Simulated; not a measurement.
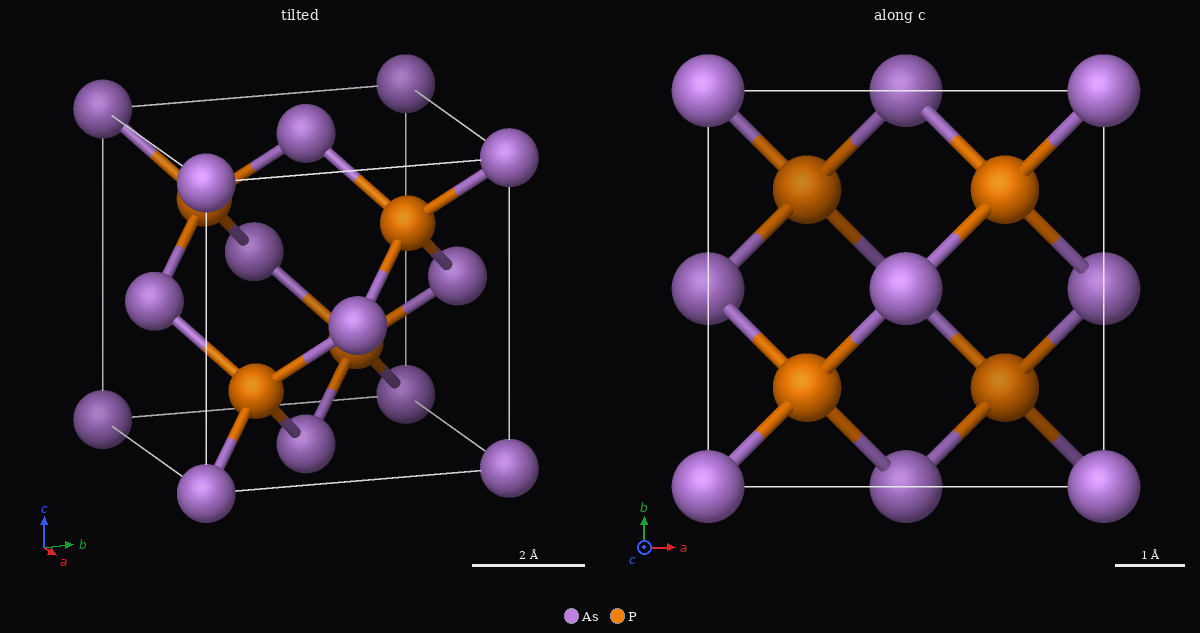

A ball-and-stick rendering, viewed slightly off an axis and along the c axis. The wireframe shows the conventional unit cell. Cell: a = 5.75 Å, b = 5.75 Å, c = 5.75 Å, α = 90.00°, β = 90.00°, γ = 90.00°.

Origin: a generated cell, made by putting these elements into a known structure type (the compound may or may not exist in this form); unrelaxed. It was run through an electronic-structure code as a DFT input.

Q: Notes on the structure:

A: The solid is AsP. Its lattice is face-centred cubic, its space group F-43m (No. 216). Among the common structure types it is zinc blende (sphalerite type). Atoms per cell: 8 (4 As, 4 P). Each As atom has four P in a tetrahedral arrangement at about 2.5 Å around it. P is linked to four As in a tetrahedral arrangement at about 2.5 Å. The bonds build a three-dimensional framework.

Theory: DFT, PAW plane waves, r2SCAN, spin-orbit. Numerical settings: wavefunction cutoff 500 eV, k-points about 0.19 Å⁻¹ apart, Gaussian smearing of 0.25 eV, no moments seeded, so the run stays non-magnetic, spinor wavefunctions.

Q: Is it conducting or gapped at this level?

A: No gap: in this calculation bands cross the Fermi level.

Q: Predict the Bader charges.

A: As +0.22 e; P -0.22 e.

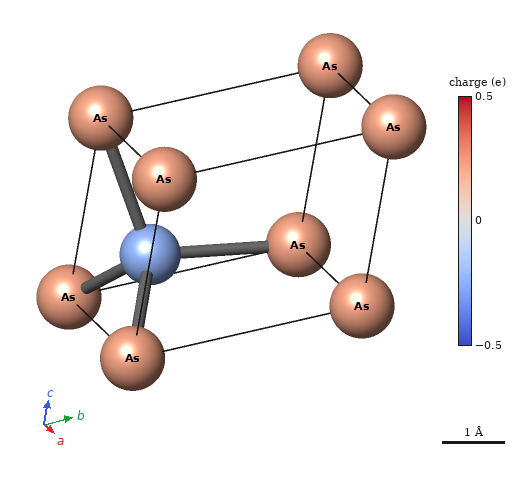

The atoms coloured by those charges. The run's cell of 2 atoms is drawn, so axes and origin can differ from the first picture.

Q: Can this geometry be taken as optimised?

A: No. All forces vanish to within 0.01 eV/Å. The pressure is 1.6 GPa, so the cell would expand.

Timing: the run behind this (2 atoms in its input) took 38 s of wall time on 2 threads (processor not recorded). Launch command: `dft run input.yaml --threads 2 --pin off --max-ram 5120MiB --backend cpu --events-out ev --progress --plain --runs-dir out`. The program was a development build.
